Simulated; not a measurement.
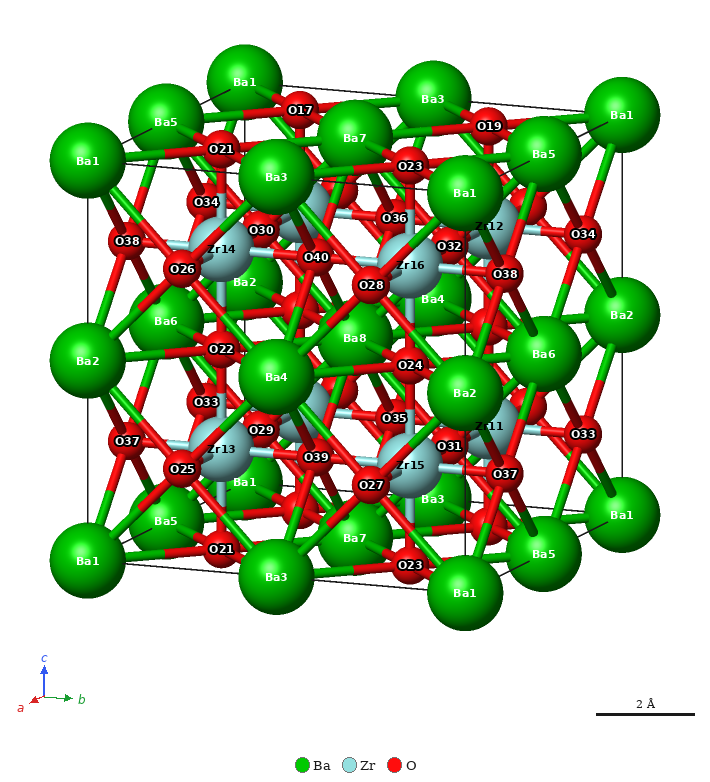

Figure 1. The input geometry of run 1 (ball-and-stick view of the cell of the calculation, seen slightly off an axis; atoms are numbered from 1 in the order of the input).

# Two runs on Ba$_{8}$Zr$_{8}$O$_{24}$

System: Ba$_{8}$Zr$_{8}$O$_{24}$ (Pm-3m, 40 atoms in the cell).
Method of run 1: DFT, HSE06, PAW, plane waves.

The structure was built on a prototype by a generator; it need not be a known phase. Text and figures count atoms from 1; the logs count them from 0 in places.

Input, run 1:
```yaml
crystal:
  lattice:
    - [8.361961, 0.000000, 0.000000]
    - [0.000000, 8.361961, 0.000000]
    - [0.000000, 0.000000, 8.361961]
  atoms:
    - { symbol: Ba, position: [0.000000, 0.000000, 0.000000] }
    - { symbol: Ba, position: [0.000000, 0.000000, 0.500000] }
    - { symbol: Ba, position: [0.000000, 0.500000, 0.000000] }
    - { symbol: Ba, position: [0.000000, 0.500000, 0.500000] }
    - { symbol: Ba, position: [0.500000, 0.000000, 0.000000] }
    - { symbol: Ba, position: [0.500000, 0.000000, 0.500000] }
    - { symbol: Ba, position: [0.500000, 0.500000, 0.000000] }
    - { symbol: Ba, position: [0.500000, 0.500000, 0.500000] }
    - { symbol: Zr, position: [0.250000, 0.250000, 0.250000] }
    - { symbol: Zr, position: [0.250000, 0.250000, 0.750000] }
    - { symbol: Zr, position: [0.250000, 0.750000, 0.250000] }
    - { symbol: Zr, position: [0.250000, 0.750000, 0.750000] }
    - { symbol: Zr, position: [0.750000, 0.250000, 0.250000] }
    - { symbol: Zr, position: [0.750000, 0.250000, 0.750000] }
    - { symbol: Zr, position: [0.750000, 0.750000, 0.250000] }
    - { symbol: Zr, position: [0.750000, 0.750000, 0.750000] }
    - { symbol: O, position: [0.250000, 0.250000, 0.000000] }
    - { symbol: O, position: [0.250000, 0.250000, 0.500000] }
    - { symbol: O, position: [0.250000, 0.750000, 0.000000] }
    - { symbol: O, position: [0.250000, 0.750000, 0.500000] }
    - { symbol: O, position: [0.750000, 0.250000, 0.000000] }
    - { symbol: O, position: [0.750000, 0.250000, 0.500000] }
    - { symbol: O, position: [0.750000, 0.750000, 0.000000] }
    - { symbol: O, position: [0.750000, 0.750000, 0.500000] }
    - { symbol: O, position: [0.000000, 0.250000, 0.250000] }
    - { symbol: O, position: [0.000000, 0.250000, 0.750000] }
    - { symbol: O, position: [0.000000, 0.750000, 0.250000] }
    - { symbol: O, position: [0.000000, 0.750000, 0.750000] }
    - { symbol: O, position: [0.500000, 0.250000, 0.250000] }
    - { symbol: O, position: [0.500000, 0.250000, 0.750000] }
    - { symbol: O, position: [0.500000, 0.750000, 0.250000] }
    - { symbol: O, position: [0.500000, 0.750000, 0.750000] }
    - { symbol: O, position: [0.250000, 0.000000, 0.250000] }
    - { symbol: O, position: [0.250000, 0.000000, 0.750000] }
    - { symbol: O, position: [0.250000, 0.500000, 0.250000] }
    - { symbol: O, position: [0.250000, 0.500000, 0.750000] }
    - { symbol: O, position: [0.750000, 0.000000, 0.250000] }
    - { symbol: O, position: [0.750000, 0.000000, 0.750000] }
    - { symbol: O, position: [0.750000, 0.500000, 0.250000] }
    - { symbol: O, position: [0.750000, 0.500000, 0.750000] }
  symmetry: { detect: false }
kpoints:
  mp_grid: { grid: [1, 1, 1], shift: [0.25, 0.25, 0.25] }
hamiltonian:
  xc: hse06
scf:
  occupations: { method: fermi_dirac, width: 0.01 }
output:
  forces: true
  eigenvalues: true
  populations: true
  eigenstates: { kpoints: [[0.25, 0.25, 0.25]], e_range: [-6.0, 6.0], localisation: true }
```

Hardware: 7 CPU threads, shared host.

Output, shortened to warnings, some set-up lines, iterations and results (run 1):
```
Basis set: ecut = 420 eV, 11459 PW (Γ), exchange–correlation on 120×120×120 points (8 copies of the dense FFT grid, shifted against one another)
Symmetry: 1 space group operations
k-points: 1
Initial density: superposition of atomic densities (neutral atoms: chi_scale 0, normalization atom), corrected by the library's trained network
[...]
SCF iter   1: F=—  HF=-94757.310151 eV  |F-HF|=—  |Δ(HF+E_count)|=         —  Δρ=1.62e-3  dr2=6.34e-3  ethr=1.77e-3  ⟨swp⟩=12.0  Hψ=1040  notcnv=0
SCF iter   2: F=-94757.321039 eV  HF=-94757.320153 eV  |F-HF|=8.86e-4  |Δ(HF+E_count)|=   1.00e-2  Δρ=6.80e-4  dr2=8.92e-4  ethr=1.98e-6  ⟨swp⟩=10.0  Hψ=887  notcnv=0  …
SCF 1 stopped early in 2 iterations: F = -94757.321039 eV  dr2 = 8.92e-4
SCF iter   1: F=—  HF=-94812.238946 eV  |F-HF|=—  |Δ(HF+E_count)|=         —  Δρ=1.06e-2  dr2=1.06e0  ethr=2.79e-6  ⟨swp⟩=10.0  Hψ=1106  notcnv=0
SCF iter   2: F=—  HF=-94811.960767 eV  |F-HF|=—  |Δ(HF+E_count)|=   2.78e-1  Δρ=8.82e-3  dr2=3.29e-1  ethr=2.79e-6  ⟨swp⟩=6.0  Hψ=968  notcnv=0
[... 9 lines ...]
SCF iter   3: F=—  HF=-94812.036252 eV  |F-HF|=—  |Δ(HF+E_count)|=   2.47e-6  Δρ=9.45e-6  dr2=4.70e-7  ethr=1.21e-10  ⟨swp⟩=6.0  Hψ=685  notcnv=0
SCF iter   4: F=—  HF=-94812.036252 eV  |F-HF|=—  |Δ(HF+E_count)|=   9.26e-9  Δρ=9.53e-6  dr2=5.25e-7  ethr=1.21e-10  ⟨swp⟩=4.0  Hψ=520  notcnv=0
SCF iter   5: F=—  HF=-94812.036252 eV  |F-HF|=—  |Δ(HF+E_count)|=   1.14e-7  Δρ=4.45e-6  dr2=1.15e-7  ethr=1.21e-10  ⟨swp⟩=3.0  Hψ=384  notcnv=0
SCF iter   6: F=-94812.036252 eV  HF=-94812.036252 eV  |F-HF|=4.31e-9  |Δ(HF+E_count)|=   2.35e-8  Δρ=9.58e-7  dr2=8.37e-9  ethr=3.47e-11  ⟨swp⟩=4.0  Hψ=455  notcnv=0
SCF 3 converged in 6 iterations: F = -94812.036252 eV  dr2 = 8.37e-9
  Residual-converged pass: ⟨swp⟩=3.0  Hψ=512  notcnv=0  max |occ|·‖R‖ = 1.5e-6 eV (tolerance 2.0e-6 eV)  dr2=7.90e-9  dr2_onsite=2.61e-10  max |Δocc| = 0.0e0
hybrid outer 2: dexx = +2.509e-6 eV, tail = 3.37e-8 eV, Δε = 1.21e-3 eV (about 2.13e-5 eV left of the loop's levels), ΔF = 2.69e-3 eV/Å (tail 4.43e-4)
NSCF: frozen V_eff on 1 k-points
hybrid SCF converged: 2 outer / 14 inner (+2 warm-up), last move |dexx| = 2.51e-6 eV, tail = 3.37e-8 eV
Stability not checked: this state was not tested for a lower state beside it, because the functional holds exact exchange (a hybrid, or Hartree-Fock), whose exchange loop this test does not read (fock_operator; see scf.lower_state_search)
Free energy (F): -94812.036252 eV
Harris-Foulkes:  -94812.036252 eV  (|F-HF|=4.31e-9)
Internal energy: -94812.036252 eV  (E = F + TS)
E sigma→0 (E₀):  -94812.036252 eV
Fermi energy:    11.517207 eV
--- Per-component energies (eV) ---
  E_band       = -1275.899695
  E_kinetic    = 8295.338830
  E_local      = -15419.207010  (includes V_loc(G=0)·N_el)
  E_nonlocal   = 2166.538986
  E_hartree    = 5479.702717
  E_xc         = -3573.444442
  E_vxc        = -3929.396600  (∫ρ·V_xc dr)
  E_exx        = -874.930732  (= α·E_x^exact, valence–valence)
  E_paw        = -69277.502459  (= ΣΔE_a)
  E_vpaw       = -1598.776455  (= ΣTr[D̂ρ^β])
  E_aug_tail   = 0.058660  (compensation charges beyond the density's cutoff)
  E_ewald      = -21603.612359
  E_core_change = -4.978449  (= ΣΔE_core)
  E_smearing   = -0.000000  (= −TS)
  E_closure    = 0.000006  (closes the sum)
  Σ components = -94812.036252   (vs F -94812.036252, Δ=0.00e0)
--- Forces (eV/Å), atoms counted from 1 ---
  atom   1  Ba    -0.00002666     0.00001588    -0.00000643
  atom   2  Ba     0.00001942    -0.00003136     0.00000908
  atom   3  Ba    -0.00001576    -0.00001527    -0.00001186
  atom   4  Ba     0.00002358     0.00002670     0.00000507
  atom   5  Ba     0.00001910     0.00001602     0.00000074
  atom   6  Ba    -0.00001012    -0.00002008    -0.00000019
  atom   7  Ba     0.00001341    -0.00001630     0.00000073
  atom   8  Ba    -0.00002206     0.00002044    -0.00000376
  atom   9  Zr     0.00000300    -0.00001203    -0.00004590
  atom  10  Zr    -0.00000872    -0.00002009     0.00004454
  atom  11  Zr     0.00000893     0.00001238     0.00000719
  atom  12  Zr    -0.00001338     0.00001957    -0.00001022
  atom  13  Zr    -0.00001301    -0.00002885    -0.00009698
  atom  14  Zr     0.00000614    -0.00002746     0.00011193
  atom  15  Zr    -0.00000601     0.00002368    -0.00003577
  atom  16  Zr     0.00001454     0.00002897     0.00004163
  atom  17  O      0.00002805     0.00002479    -0.00000262
  atom  18  O      0.00002526     0.00001843    -0.00000118
[...]
```

Run 2 used a changed input.

The two runs side by side:

| quantity | run 1 | run 2 |
| --- | --- | --- |
| outcome | converged | converged |
| free energy per atom (eV) | −2370.3009 | −2375.0842 |
| largest force (eV/Å) | 0.000 | 0.000 |
| SCF iterations | 16 | 8 |
| irreducible k-points | 1 | 1 |
| plane waves at Γ | 11459 | 14795 |
| wall time (shared host) | 2.2 min | 24 s |

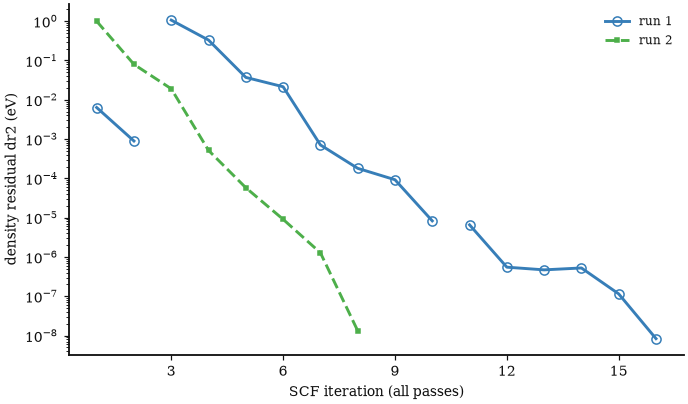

Figure 2. Convergence of the two runs: density residual dr2 against the SCF iteration. A break in a curve parts two SCF passes. Run 1 takes 16 iterations in all, and run 2 takes 8.

What was changed in the input?

The change (lines with − go, lines with + come):
```diff
-  xc: hse06
+  xc: r2scan
```

The total energies belong to different methods, so their difference says nothing on which is more stable or more accurate. The functional changes from HSE06 to r2SCAN. The SCF takes 8 iterations against 16. The default cutoff goes from 420 to 500 eV with the change. The plane waves at Γ go from 11459 to 14795.

Output, shortened to warnings, some set-up lines, iterations and results (run 2):
```
Basis set: ecut = 500 eV, 14795 PW (Γ), exchange–correlation on 256×256×256 points (64 copies of the dense FFT grid, shifted against one another)
Symmetry: 1 space group operations
k-points: 1
Initial density: superposition of atomic densities (neutral atoms: chi_scale 0, normalization atom), corrected by the library's trained network
[...]
SCF iter   1: F=—  HF=-95002.452982 eV  |F-HF|=—  |Δ(HF+E_count)|=         —  Δρ=1.15e-2  dr2=9.94e-1  dr2_τ=1.87e0  ethr=1.77e-3  ⟨swp⟩=7.0  Hψ=835  notcnv=0  defer=7
SCF iter   2: F=—  HF=-95003.382973 eV  |F-HF|=—  |Δ(HF+E_count)|=   9.30e-1  Δρ=5.57e-3  dr2=7.94e-2  dr2_τ=3.79e-2  ethr=3.11e-4  ⟨swp⟩=3.0  Hψ=358  notcnv=0  defer=34
SCF iter   3: F=—  HF=-95003.372001 eV  |F-HF|=—  |Δ(HF+E_count)|=   1.10e-2  Δρ=2.25e-3  dr2=1.90e-2  dr2_τ=2.04e-3  ethr=2.48e-5  ⟨swp⟩=2.0  Hψ=332  notcnv=0  defer=34
SCF iter   4: F=—  HF=-95003.368795 eV  |F-HF|=—  |Δ(HF+E_count)|=   3.21e-3  Δρ=4.05e-4  dr2=5.14e-4  dr2_τ=1.02e-4  ethr=5.94e-6  ⟨swp⟩=2.0  Hψ=296  notcnv=0  defer=34
SCF iter   5: F=—  HF=-95003.368963 eV  |F-HF|=—  |Δ(HF+E_count)|=   1.68e-4  Δρ=1.00e-4  dr2=5.78e-5  dr2_τ=4.00e-6  ethr=1.61e-7  ⟨swp⟩=2.0  Hψ=293  notcnv=0  defer=34
SCF iter   6: F=—  HF=-95003.369968 eV  |F-HF|=—  |Δ(HF+E_count)|=   1.00e-3  Δρ=4.43e-5  dr2=9.08e-6  dr2_τ=1.28e-6  ethr=1.81e-8  ⟨swp⟩=2.0  Hψ=285  notcnv=0  defer=34
SCF iter   7: F=—  HF=-95003.369966 eV  |F-HF|=—  |Δ(HF+E_count)|=   1.49e-6  Δρ=1.37e-5  dr2=1.28e-6  dr2_τ=1.03e-7  ethr=2.84e-9  ⟨swp⟩=2.0  Hψ=286  notcnv=0  defer=34
SCF iter   8: F=-95003.369966 eV  HF=-95003.369966 eV  |F-HF|=1.00e-9  |Δ(HF+E_count)|=   2.68e-7  Δρ=1.51e-6  dr2=1.33e-8  dr2_τ=3.11e-9  ethr=3.13e-11  ⟨swp⟩=14.0  Hψ=1475  …
SCF 1 converged in 8 iterations: F = -95003.369966 eV  dr2 = 1.33e-8
NSCF: frozen V_eff on 1 k-points
SCF converged after 8 iterations
Free energy (F): -95003.369966 eV
Harris-Foulkes:  -95003.369966 eV  (|F-HF|=1.00e-9)
Internal energy: -95003.369966 eV  (E = F + TS)
E sigma→0 (E₀):  -95003.369966 eV
Fermi energy:    11.742730 eV
--- Per-component energies (eV) ---
  E_band       = -927.872910
  E_kinetic    = 8300.226423
  E_local      = -15456.989362  (includes V_loc(G=0)·N_el)
  E_nonlocal   = 2178.661855
  E_hartree    = 5496.676992
  E_xc         = -4310.380529
  E_vxc        = -5469.047039  (∫ρ·V_xc dr)
  E_paw        = -69606.456106  (= ΣΔE_a)
  E_vpaw       = -1796.389067  (= ΣTr[D̂ρ^β])
  E_aug_tail   = 0.024308  (compensation charges beyond the density's cutoff)
  E_vtau       = 322.283887  (kinetic-family band-sum trace: ∫τ·v_τ [+ j·A + Jᵃ·Aᵃ] dr)
  E_ewald      = -21603.612359
  E_core_change = -1.521188  (= ΣΔE_core)
  E_smearing   = -0.000000  (= −TS)
  E_closure    = -0.000000  (closes the sum)
  Σ components = -95003.369966   (vs F -95003.369966, Δ=0.00e0)
--- Forces (eV/Å), atoms counted from 1 ---
  atom   1  Ba     0.00000228    -0.00000160    -0.00000128
  atom   2  Ba     0.00000034    -0.00000349     0.00000114
  atom   3  Ba     0.00000044     0.00000163     0.00000287
  atom   4  Ba    -0.00000156     0.00000335    -0.00000301
  atom   5  Ba    -0.00000239     0.00000399    -0.00000274
  atom   6  Ba    -0.00000030     0.00000226     0.00000252
  atom   7  Ba    -0.00000044    -0.00000402     0.00000124
  atom   8  Ba     0.00000147    -0.00000223    -0.00000142
  atom   9  Zr     0.00000288    -0.00000058    -0.00000171
  atom  10  Zr     0.00000397    -0.00000323     0.00000184
  atom  11  Zr    -0.00000199     0.00000074     0.00000105
  atom  12  Zr    -0.00000033     0.00000350    -0.00000100
  atom  13  Zr    -0.00000288     0.00000140     0.00000137
  atom  14  Zr    -0.00000388    -0.00000229    -0.00000142
  atom  15  Zr     0.00000202    -0.00000112     0.00000117
  atom  16  Zr     0.00000033     0.00000238    -0.00000111
  atom  17  O     -0.00000004     0.00000017    -0.00000016
  atom  18  O     -0.00000012     0.00000021     0.00000000
  atom  19  O      0.00000016    -0.00000024     0.00000046
  atom  20  O     -0.00000003    -0.00000010    -0.00000058
  atom  21  O      0.00000022     0.00000019    -0.00000037
  atom  22  O      0.00000042     0.00000010     0.00000035
  atom  23  O      0.00000013    -0.00000009     0.00000017
  atom  24  O      0.00000019    -0.00000013    -0.00000035
  atom  25  O      0.00000034     0.00000011    -0.00000006
  atom  26  O      0.00000021     0.00000022     0.00000001
  atom  27  O      0.00000024    -0.00000006    -0.00000016
  atom  28  O      0.00000012    -0.00000020     0.00000004
[...]
```

For both runs: The k-point mesh may be coarse for a cell of this size, so the results may not be converged.
